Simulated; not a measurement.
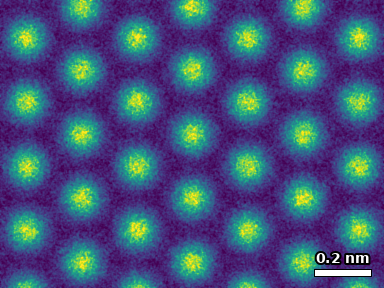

Dark-field STEM-like image of FeS. The image is simulated as a sum over atoms of Z^1.7, blurred by a 1.13 Å probe (no channelling). The probe carries 25 % of its weight in a tail 2.5 times as wide. Shot noise was added.

Measure the repeat of the pattern.

The pattern repeats on a hexagonal net with a repeat of 2.3 Å.

What is the plane group of the image?

p6mm: sixfold points with mirror lines through them.

How many columns does the smallest repeating cell hold, and how many levels of brightness?

1 column in the primitive cell of 4.7 Å², all of one brightness.

The crystal is FeS (F-43m, No. 216) seen along [111]. Structure: the input geometry of an electronic-structure calculation (not necessarily at equilibrium); the starting structure was generated, so it need not be a known form of this composition.

The PBEsol single point behind this (2 atoms in its input) took 4.5 s of wall time on 4 threads (processor not recorded). The program was a development build.
